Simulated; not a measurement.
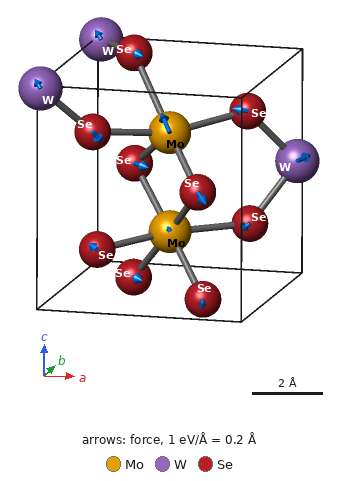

Starting geometry of solid MoWSe4 (built on the AlSbO4-65 type type) with the computed forces as blue arrows. Style: ball-and-stick. Shown: the cell of the calculation, reduced to other axes, slightly off an axis. Lengths and directions refer to the drawn axes.

Case: shaken.

Method: DFT, PBEsol, plane waves, PAW.

The input:
```yaml
crystal:
  lattice:
    - [4.3394120569, -4.4052685375, -0.0271823946]
    - [4.3149787122, 4.3808430123, 0.0187492017]
    - [-0.0064856496, 0.0353129481, 6.6744298804]
  atoms:
    - { symbol: Mo, position: [0.4874310242, 0.4987783968, 0.2634036295] }
    - { symbol: W, position: [-0.0042852232, 0.0143373979, -0.0134731651] }
    - { symbol: Se, position: [0.6878136732, 0.7199388342, 0.017594054] }
    - { symbol: Se, position: [0.7679619896, 0.2258021061, 0.2300133985] }
    - { symbol: Se, position: [0.2242121487, 0.8112484863, 0.2592135581] }
    - { symbol: Se, position: [0.286554214, 0.2615569614, 0.0036142499] }
    - { symbol: Mo, position: [0.5221061828, 0.5061798271, 0.7130747753] }
    - { symbol: W, position: [0.0220001801, -0.0173227312, 0.5032724081] }
    - { symbol: Se, position: [0.7214451761, 0.7033744957, 0.5013642004] }
    - { symbol: Se, position: [0.7902335432, 0.2091059533, 0.7581953373] }
    - { symbol: Se, position: [0.2034781785, 0.7930578471, 0.7552562291] }
    - { symbol: Se, position: [0.2746308858, 0.2617479742, 0.5087961134] }
kpoints:
  mp_grid: { grid: [4, 4, 4] }
hamiltonian:
  xc: pbesol
scf:
  occupations: { method: fermi_dirac, width: 0.05 }
relax:
  f_tol: 0.01
  cell: {}
  max_steps: 120
```

> Is this structure relaxed? If not, where do the atoms go?

It isn't relaxed: the largest force vector, on Mo7, is 3.84 eV/Å. The final displacements have little in common with the starting forces (cosine between the two patterns 0.20). Over 13 accepted moves (16 points after the start) the energy falls by 271 meV per atom. Largest force component: 3.1 eV/Å at the start, 0.0094 eV/Å at the end. The pressure goes from 2.85 to −0.01 GPa. The line search rejected the trial steps at points 4, 12 of the run, counted from 0. At 1 point the geometry stayed and the basis and grid were re-selected for the new cell (energy shift of 0.2 meV per atom at most each time). Se9 moves most relative to the cell: 0.81 Å along [3 2 0]. By element the largest moves are Se 0.81 Å, W 0.29 Å, Mo 0.15 Å. The drawn cell changes as follows: a 6.149 → 5.559 Å (−9.6 %), b 6.184 → 6.276 Å (+1.5 %), c 6.675 → 6.610 Å (−1.0 %), α 89.5° → 90.0°, β 89.6° → 90.0°, γ 89.1° → 89.9°; the volume changes by −9.1 %. Some distances before and after: Se9–Se12 4.440 → 2.699 Å, Se10–Se11 4.376 → 2.693 Å, Se4–Se5 4.544 → 2.985 Å, Se3–Se6 4.183 → 2.965 Å. Among the angles between lasting bonds that change: Mo7–Se12–W8 148.1° → 124.9°, Mo1–Se4–W2 145.4° → 129.1°, Mo7–Se9–W8 140.3° → 124.9°. The space group (tolerance 0.01 Å) goes from P1 (No. 1) to P2 (No. 3).

The PBEsol relaxation behind this (12 atoms in its input) took 75 s (wall time) on one NVIDIA H100 GPU, with 2 threads of AMD EPYC 7R13 (Zen 3). The host was shared, and the program was a development build.
